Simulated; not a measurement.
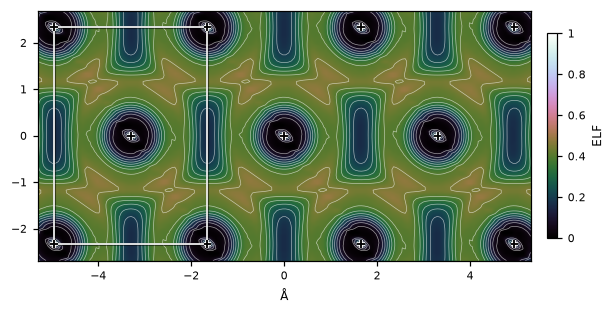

The ELF on a plane through atoms (crosses mark nuclei in the plane).

Computed with DFT, r2SCAN, plane waves (500 eV) with PAW, scalar-relativistic.

Candidates:
A. Co, a = 4.90 Å, b = 4.90 Å, c = 4.90 Å, α = 90.00°, β = 90.00°, γ = 90.00°. Space group Fd-3m; set up as Co, diamond; a generated structure, not necessarily the stable one; changed on purpose from its base cell (volume × 0.92); computed pressure about 11 GPa in this cell; spin-polarised.
B. Ge, a = 3.30 Å, b = 3.30 Å, c = 3.30 Å, α = 90.00°, β = 90.00°, γ = 90.00°. Space group Im-3m; set up as Ge, bcc; a generated structure, not necessarily the stable one; changed on purpose from its base cell (volume × 0.96); computed pressure about 2 GPa in this cell.
C. Rb, a = 5.11 Å, b = 5.11 Å, c = 8.45 Å, α = 90.00°, β = 90.00°, γ = 120.00°. Space group P6₃/mmc; set up as Rb, hcp; a generated structure, not necessarily the stable one; a base cell at its own volume.

**Which system is this?**

Candidate B: Ge on the (011̄) plane of the conventional cell, which holds Ge. Ge–Ge (2.86 Å): the ELF is about 0.45 at the midpoint.

Cost: 3 timed runs behind this (r2SCAN equation of state) took 5.4 to 40 s of wall time each, on one thread of Intel Xeon Platinum 8259CL (Skylake/Cascade Lake). Launch command: `dft run input.yaml --threads 1 --pin off --max-ram 3584MiB --backend cpu --events-out ev --progress --plain --runs-dir out`. The hosts were shared, and the program was a development build.
